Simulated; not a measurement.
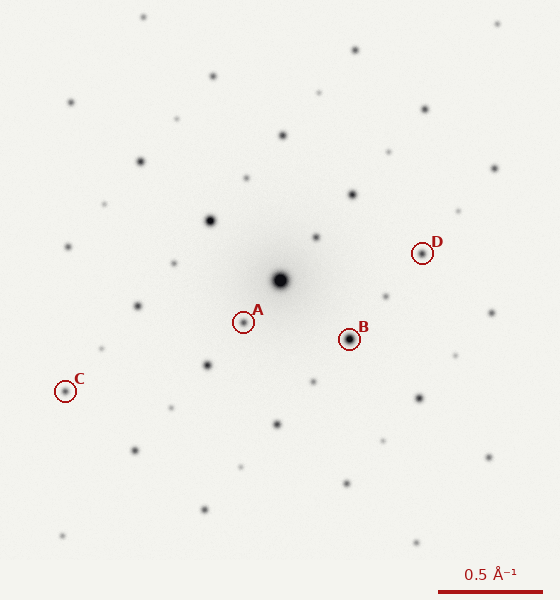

Computed electron diffraction pattern, 100 kV, single scattering only, B = 0.5 Å². The zone axis points towards the electron source and the pattern is seen from the source side.

The sample is CaPt2, space group Fm-3m (No. 225), a = 6.418 Å. Structure: coordinates from a relaxation with DFT, PAW plane waves, pbe; the starting structure was generated, so it need not be a known form of this composition.

Spot A is indexed -1 1 1 and spot B 0 -2 2.

> Give hkl for C, D.

C = 4A − B = -4 6 2 (d = 0.858 Å). D = −2A + B = 2 -4 0 (d = 1.435 Å).

> Which zone axis is this?

The cross product of A and B is parallel to [211]; every spot obeys hu + kv + lw = 0.

Cost: the run behind this (3 atoms in its input) took 20 s (wall time) on 2 threads of Arm Neoverse V2. The host was shared, so the time is rough. The program was a development build.
